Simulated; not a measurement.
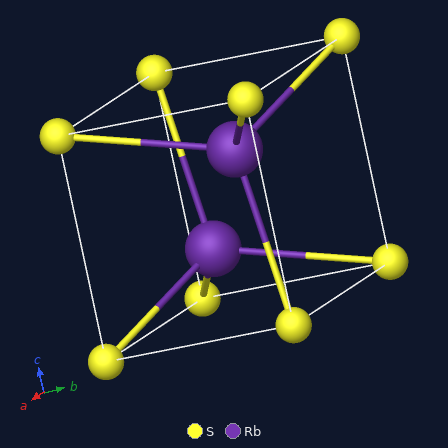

System: Rb₂S, space group Fm-3m (No. 225) (cell built by us, not taken from a database). The picture shows the cell.

The given structure:
```yaml
crystal:
  lattice:
    - [0.00000, 3.88448, 3.88448]
    - [3.88448, 0.00000, 3.88448]
    - [3.88448, 3.88448, 0.00000]
  atoms:
    - { symbol: S, position: [0.00000, 0.00000, 0.00000] }
    - { symbol: Rb, position: [0.25000, 0.25000, 0.25000] }
    - { symbol: Rb, position: [0.75000, 0.75000, 0.75000] }
```

How it was computed, with an electronic-structure code: Born effective charges by linear response at the zone centre, in units of the proton charge, Cartesian axes of the given cell; DFT, r2SCAN, plane waves, PAW. Level: r2SCAN, no spin polarisation.

- periodic directions: 3
- potentials: PAW
- wave cutoff: 500 eV
- k mesh: 6×6×6

Predict the mean Born effective charge of each atom. The cases: S; Rb 1; Rb 2.

The largest in size is that of S, −2.00 e, and the charges add up to 0.00 e. The charges are isotropic.

```tsv
atom	mean Born effective charge (e)
S	-1.996
Rb 1	0.998
Rb 2	0.998
```

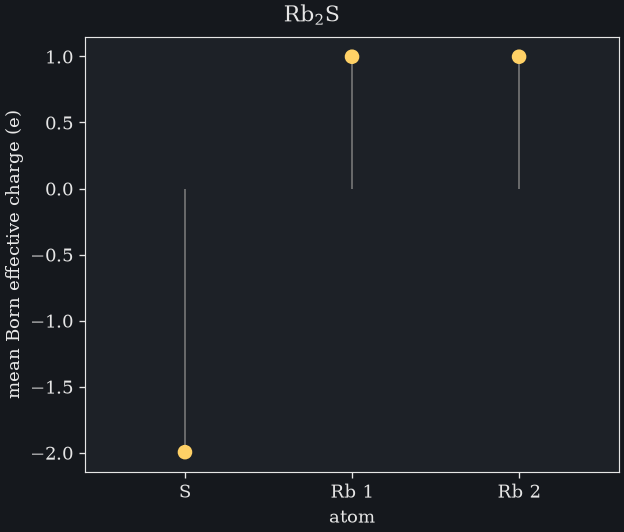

Time and hardware: the run behind this (3 atoms in its input) needed 1.8 min on 2 threads of Intel Xeon Platinum 8375C (Ice Lake). The command was `dft run input.yaml --threads 2 --pin off --max-ram 2211MiB --backend cpu --events-out ev --progress --plain --runs-dir out`. The host was shared with other jobs. The program was a development build.
